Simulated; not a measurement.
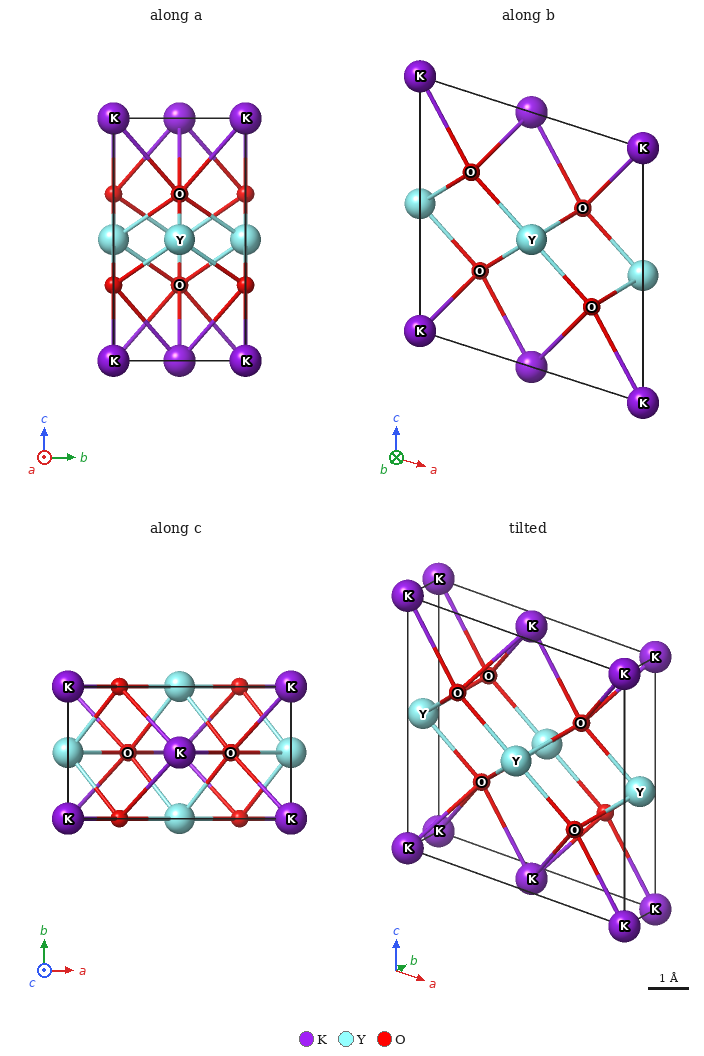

Shown here is a ball-and-stick view of the crystal, taken along the a axis, along the b axis, along the c axis and slightly off an axis. The edges of the conventional unit cell are marked.

Lattice parameters: a = 5.9866 Å, b = 3.3741 Å, c = 6.5074 Å, α = 90.000°, β = 107.858°, γ = 90.000°.

> Record the structure as a CIF with its space group and independent sites, with free fractional coordinates to two decimals.

```cif
data_structure
_symmetry_space_group_name_H-M 'C 2/m'
_symmetry_Int_Tables_number 12
_cell_length_a 5.9866
_cell_length_b 3.3741
_cell_length_c 6.5074
_cell_angle_alpha 90.000
_cell_angle_beta 107.858
_cell_angle_gamma 90.000
_cell_volume 125.11
loop_
_atom_site_label
_atom_site_type_symbol
_atom_site_symmetry_multiplicity
_atom_site_Wyckoff_symbol
_atom_site_fract_x
_atom_site_fract_y
_atom_site_fract_z
_atom_site_occupancy
K1 K 2 a 0.00 0.00 0.00 1
Y1 Y 2 d 0.00 0.50 0.50 1
O1 O 4 i 0.77 0.00 0.31 1
```

The cell started as a structure type filled with these elements by a generator (whether the compound takes this form wasn't checked). The cell was then strained or its atoms displaced on purpose. A calculation with the program used it as input.

At this level of theory the cell isn't at rest (compressed, at 5 GPa), so its distances can differ from those at equilibrium, the more so the softer the solid.

The PBE single point behind this (4 atoms in its input) needed 2.5 s of wall time on 4 threads (processor not recorded). The program was a development build.
